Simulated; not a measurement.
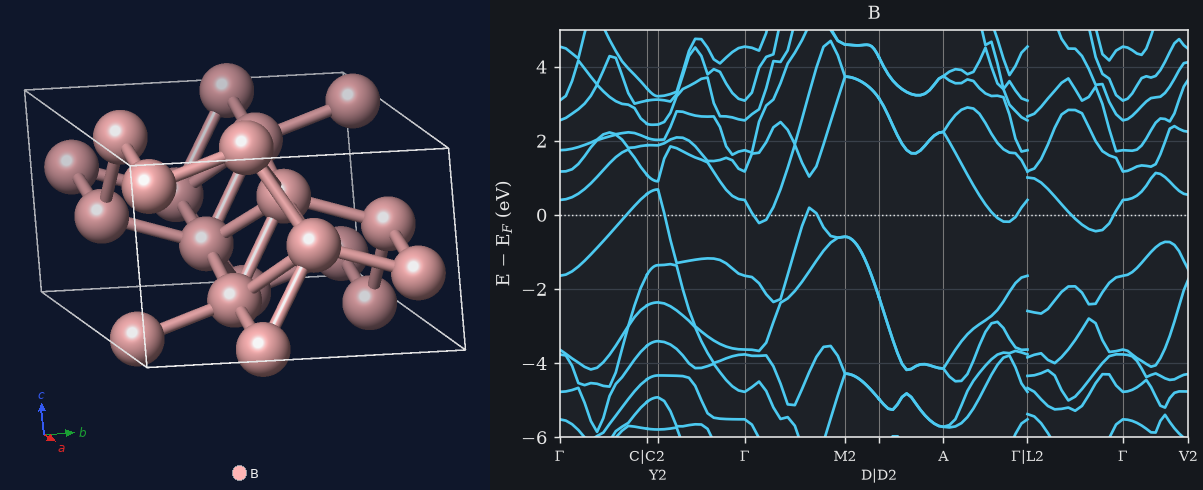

Band structure, beside the structure. Energies are counted from the Fermi level.

This input was run:

```
crystal:
  lattice:
    - [3.1539277493, -2.6407103509, -0.0077627208]
    - [3.1539277493, 2.6407103509, -0.0077627208]
    - [-1.0039749297, 0.0, 3.0936497675]
  atoms:
    - { symbol: B, position: [0.2089199662, 0.0280761113, 0.6547511606] }
    - { symbol: B, position: [0.5340588028, 0.7195603925, 0.4933567873] }
    - { symbol: B, position: [0.9719238887, 0.7910800338, 0.8452488394] }
    - { symbol: B, position: [0.2804396075, 0.4659411972, 0.0066432127] }
    - { symbol: B, position: [0.7910800338, 0.9719238887, 0.3452488394] }
    - { symbol: B, position: [0.4659411972, 0.2804396075, 0.5066432127] }
    - { symbol: B, position: [0.0280761113, 0.2089199662, 0.1547511606] }
    - { symbol: B, position: [0.7195603925, 0.5340588028, 0.9933567873] }
basis:
  ecutwfc: 420
kpoints:
  mp_grid: { grid: [10, 10, 12] }
  band_path:
    path:
      - [[0.0, 0.0, 0.0], [-0.44402579, 0.44402579, 0.0]]
      - [[-0.55597421, -0.44402579, 0.0], [-0.5, -0.5, 0.0], [0.0, 0.0, 0.0], [-0.5, -0.5, 0.5], [-0.67300922, -0.32699078, 0.5]]
      - [[-0.32699078, 0.32699078, 0.5], [0.0, 0.0, 0.5], [0.0, 0.0, 0.0]]
      - [[-0.5, 0.0, 0.5], [0.0, 0.0, 0.0], [-0.5, 0.0, 0.0]]
    npoints: 14
hamiltonian:
  xc: pbe
scf:
  occupations: { method: gaussian, width: 0.1 }
  n_extra_bands: 20
output:
  forces: true
  stress: true
  eigenvalues: true
  populations: true
  dos: { projected: true, de: 0.02, nscf_kmesh: { grid: [12, 12, 15] } }
  bader: true
  write_density: true
  write_potential: true
  elf: true
  volumetric_format: npy
```

Command:
```bash
dft run input.yaml --threads 1 --pin off --max-ram 2048MiB --backend cpu --events-out ev --progress --plain --runs-dir out
```

### Metal, semiconductor or insulator?

A metal: 2 bands cross the Fermi level along this path.

### On which lines of the path do bands cross the Fermi level?

Bands cross the Fermi level on Γ–C, Y2–Γ, Γ–M2, A–Γ and L2–Γ, and not on C2–Y2, M2–D, D2–A and Γ–V2.

### Which levels at A lie nearest to the Fermi level?

At A the nearest levels lie 4.15 eV below and 2.24 eV above the Fermi level.

### By band count a gap could open at this filling. What closes it?

The last band that the electron count would fill rises to 0.69 eV above the Fermi level at Y2, leaving holes there, and the next band dips to 0.44 eV below it between L2 and Γ, holding electrons: an overlap of 1.13 eV.

The structure is an invented one, so it need not be a known or stable phase.

Time and hardware: the PBE single point behind this (8 atoms in its input) needed 3 min of wall time on one thread of Arm Neoverse V1, with a peak memory of 0.8 GiB. The host was shared with other jobs. The program was a development build.
